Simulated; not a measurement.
## Geometry relaxation of Ge (part 3 of 3)

The same run, continued: Ge (6 atoms in the cell); DFT PBE, scalar-relativistic, plane waves, PAW, spin-polarised; cutoff 420 eV, 1×1×22 k-mesh, Gaussian smearing of 0.05 eV, collinear spins. It belongs to a series of runs on one base structure; here: zigzag ribbon, 3 formula units a period, edge spins opposed.

Geometry of the input (Å; fractional positions):
```
17.2000  0.0000  0.0000
0.0000  10.0000  0.0000
0.0000  0.0000  4.0438
Ge 0.3303  0.4661  0.0000
Ge 0.5339  0.4661  0.5000
Ge 0.7375  0.4661  0.0000
Ge 0.2625  0.5339  0.5000
Ge 0.4661  0.5339  0.0000
Ge 0.6697  0.5339  0.5000
```

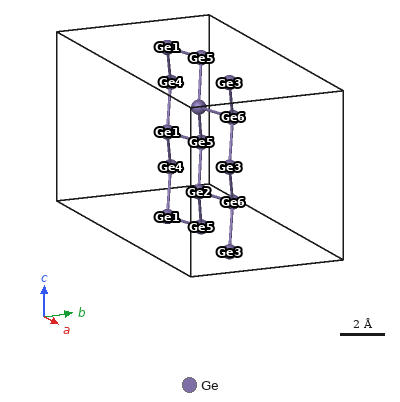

**Figure 1.** The geometry at step 3 of the log (ball-and-stick view of the 2 repeat of the cell, with the vacuum cut short, seen slightly off an axis; atoms are numbered from 1 in the order of the input).

Trajectory as extended XYZ (Å, eV, eV/Å), 5 frames, from step=1 to step=5
```
6
Lattice="17.2000 0.0000 0.0000 0.0000 10.0000 0.0000 0.0000 0.0000 4.0438" Properties=species:S:1:pos:R:3:forces:R:3 step=1 energy=-25765.19372 pressure_GPa=0.07
Ge    5.6816    4.6610    0.0000   -0.0294  -0.0892   0.0000
Ge    9.1837    4.6610    2.0219   -0.1874   0.0538   0.0000
Ge   12.6857    4.6610    0.0000    0.1283  -0.0642   0.0000
Ge    4.5143    5.3390    2.0219   -0.1283   0.0642   0.0000
Ge    8.0163    5.3390    0.0000    0.1874  -0.0539   0.0000
Ge   11.5184    5.3390    2.0219    0.0295   0.0892   0.0000
6
Lattice="17.2000 0.0000 0.0000 0.0000 10.0000 0.0000 0.0000 0.0000 4.0230" Properties=species:S:1:pos:R:3:forces:R:3 step=2 energy=-25765.20143 pressure_GPa=-0.02
Ge    5.6500    4.6619    0.0000   -0.0598   0.0070   0.0000
Ge    9.1914    4.6751    2.0115   -0.0518   0.0065   0.0000
Ge   12.7495    4.6467    0.0000   -0.0580   0.0178   0.0000
Ge    4.4505    5.3533    2.0115    0.0580  -0.0178   0.0000
Ge    8.0086    5.3249    0.0000    0.0518  -0.0065   0.0000
Ge   11.5500    5.3381    2.0115    0.0597  -0.0070   0.0000
6
Lattice="17.2000 0.0000 0.0000 0.0000 10.0000 0.0000 0.0000 0.0000 4.0285" Properties=species:S:1:pos:R:3:forces:R:3 step=3 energy=-25765.20238 pressure_GPa=0.00
Ge    5.6552    4.6556    0.0000   -0.0212  -0.0048   0.0000
Ge    9.1870    4.6753    2.0142   -0.0147   0.0041   0.0000
Ge   12.7340    4.6535    0.0000   -0.0119  -0.0002   0.0000
Ge    4.4660    5.3465    2.0142    0.0119   0.0002   0.0000
Ge    8.0130    5.3247    0.0000    0.0147  -0.0041   0.0000
Ge   11.5448    5.3444    2.0142    0.0212   0.0048   0.0000
6
Lattice="17.2000 0.0000 0.0000 0.0000 10.0000 0.0000 0.0000 0.0000 4.0274" Properties=species:S:1:pos:R:3:forces:R:3 step=4 energy=-25765.20261 pressure_GPa=0.01
Ge    5.6501    4.6444    0.0000   -0.0025   0.0042   0.0000
Ge    9.1911    4.6841    2.0137    0.0025   0.0020   0.0000
Ge   12.7266    4.6445    0.0000   -0.0033   0.0029   0.0000
Ge    4.4734    5.3554    2.0137    0.0033  -0.0029   0.0000
Ge    8.0089    5.3159    0.0000   -0.0025  -0.0020   0.0000
Ge   11.5499    5.3556    2.0137    0.0025  -0.0042   0.0000
6
Lattice="17.2000 0.0000 0.0000 0.0000 10.0000 0.0000 0.0000 0.0000 4.0274" Properties=species:S:1:pos:R:3:forces:R:3 step=5 energy=-25765.20253 pressure_GPa=0.01
Ge    5.6501    4.6444    0.0000   -0.0025   0.0041   0.0000
Ge    9.1911    4.6841    2.0137    0.0025   0.0020   0.0000
Ge   12.7266    4.6445    0.0000   -0.0033   0.0029   0.0000
Ge    4.4734    5.3554    2.0137    0.0033  -0.0029   0.0000
Ge    8.0089    5.3159    0.0000   -0.0025  -0.0020   0.0000
Ge   11.5499    5.3556    2.0137    0.0025  -0.0041   0.0000
```

Summary

```tsv
quantity	value
outcome	converged
electrons treated	84
free energy	−25765.2025 eV
Fermi energy	−2.080 eV
gap on the k-point mesh	0.26 eV
net moment of the cell	0.00 μB
integrated absolute moment	0.72 μB
final volume	692.71 Å³
largest force (length of the vector) at the end	0.005 eV/Å
hardware	4 threads of Arm Neoverse V1, 24 GiB of memory available, shared host
wall time	3.5 min (CPU time 14 min)
peak memory	1.5 GiB
```

Notes

Warnings of the run: the exchange-correlation potential is rough where the density is thin.
